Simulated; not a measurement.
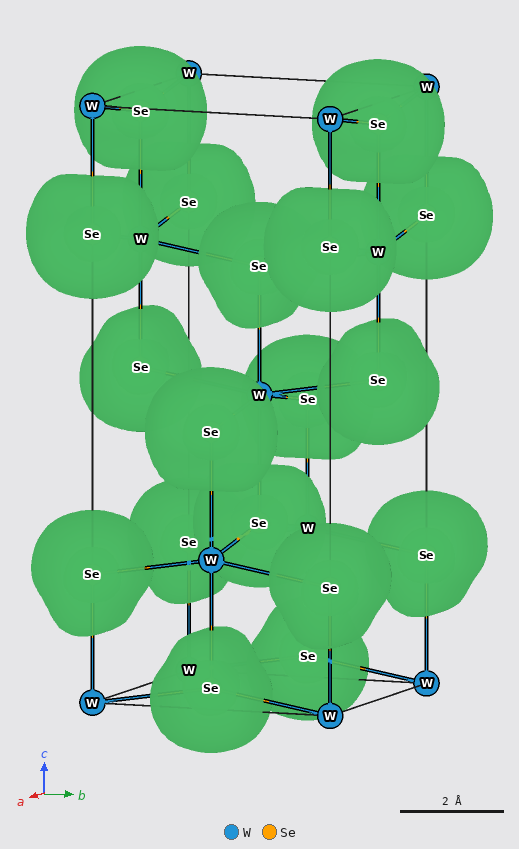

Figure 1: WSe2. Isosurface of the electron localisation function at 0.65 (green), seen slightly off an axis. Only the valence region is drawn (cores and ρ < 0.01 e/Å³ removed). Sticks mark near contacts.

Space group I4₁/amd; started from the anatase prototype, which need not be the ambient phase.

These are results of DFT, PBE, plane waves, PAW, not measurements.

Core electrons are frozen (PAW), and the valence fields are smoothed inside the atomic spheres.

The calculation's input:

```
crystal:
  lattice:
    - [-2.90912991, 2.90912991, 7.3019160741]
    - [2.90912991, -2.90912991, 7.3019160741]
    - [2.90912991, 2.90912991, -7.3019160741]
  atoms:
    - { symbol: W, position: [0.75, 0.25, 0.5] }
    - { symbol: W, position: [0.0, 0.0, 0.0] }
    - { symbol: Se, position: [0.542, 0.042, 0.5] }
    - { symbol: Se, position: [0.792, 0.792, 0.0] }
    - { symbol: Se, position: [0.208, 0.208, 0.0] }
    - { symbol: Se, position: [0.958, 0.458, 0.5] }
kpoints:
  mp_grid: { grid: [6, 6, 6] }
hamiltonian:
  xc: pbe
scf:
  occupations: { method: fermi_dirac, width: 0.02 }
relax:
  f_tol: 0.005
  cell: {}
output:
  write_density: true
  write_potential: true
  elf: true
  volumetric_format: npy
```

Launched as:

```sh
dft run input.yaml --threads 2 --pin off --max-ram 20275MiB --backend cpu --events-out ev --progress --plain --runs-dir out
```

Below, planes, directions and counts refer to the conventional cell (a = 5.00 Å, b = 5.00 Å, c = 11.75 Å, α = 90.00°, β = 90.00°, γ = 90.00°).

The fields are those of the relaxed geometry.

Q: Identify the bonds, lone pairs and shells in this picture.

A: The surface consists of eight regions wrapped around Se (the valence shell of each), counted in one cell of 12 atoms. Any copies at cell faces, edges or corners count once.

Values along the shortest contacts:
W–Se (2.53 Å): the ELF is about 0.45 at the midpoint.

Cost: the PBE relaxation behind this (6 atoms in its input) needed 1.8 min (wall time) on 2 threads of AMD EPYC 7R13 (Zen 3), with a peak memory of 1 GiB. The host was shared, and the program was a development build.
